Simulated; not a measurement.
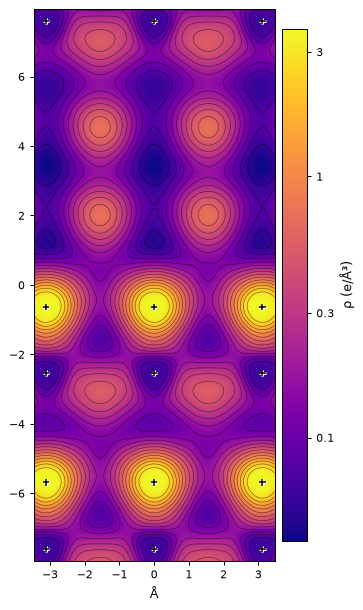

The valence charge density (pseudo) on a plane through atoms (crosses mark nuclei in the plane).

Computed with DFT PBE, scalar-relativistic, plane waves, PAW.

Candidates:
A. AlIn5N6, a = 3.28 Å, b = 3.28 Å, c = 13.84 Å, α = 90.00°, β = 90.00°, γ = 90.00°. Space group P4/mmm; a structure generated by program, which may or may not match a known phase.
B. In2SbAs, a = 4.52 Å, b = 4.52 Å, c = 7.45 Å, α = 90.00°, β = 90.00°, γ = 120.00°. Space group P3m1; a structure generated by program, which may or may not match a known phase.
C. AlN, a = 3.12 Å, b = 3.12 Å, c = 15.20 Å, α = 90.00°, β = 90.00°, γ = 120.00°. Space group P6₃mc; a structure generated by program, which may or may not match a known phase.

Which candidate gave the map?

Answer. Candidate C: AlN on the (010) plane of the conventional cell, which holds Al and N. Al–N (1.91 Å): ρ at the midpoint is about 0.66 e/Å³.

Time and hardware: 3 timed runs behind this (PBE cell relaxation; inputs of 4 to 12 atoms) took 8.8 s to 5.1 min of wall time each, on 1 to 4 threads of Arm Neoverse V1 or Arm Neoverse V2. The hosts were shared, and the program was a development build.
